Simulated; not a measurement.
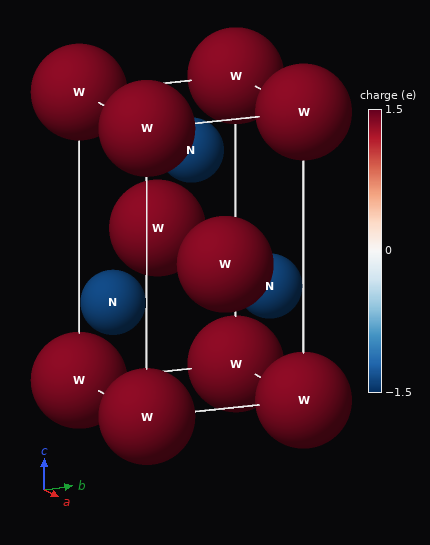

The figure gives a spheres-only picture of the atoms, viewed slightly off an axis. The edges of the cell (the run's own, in a reduced setting) are marked. The atoms of this WN cell are coloured by their Bader charge.

The calculation used DFT, PAW plane waves, LDA+U, with plane-wave cutoff 420 eV, k-points about 0.20 Å⁻¹ apart, Fermi-Dirac smearing of 0.1 eV, U_eff = 0.75 eV on W d, inter-site V terms, no spin polarisation. The pressure of the cell is -33 GPa.

### Summarise the charge transfer.

Most positive: W; most negative: N. Charges: about W +1.4 e; N -1.4 e.

The picture shows a generated cell, made by putting these elements into a known structure type (the compound may or may not exist in this form); the geometry isn't optimised. It was the input of a calculation with the program.

At this level of theory the cell isn't at rest (stretched, at -33 GPa), so its distances can differ from those at equilibrium, the more so the softer the solid.

The run behind this (4 atoms in its input) needed 43 s (wall time) on one thread (processor not recorded). The program was a development build.
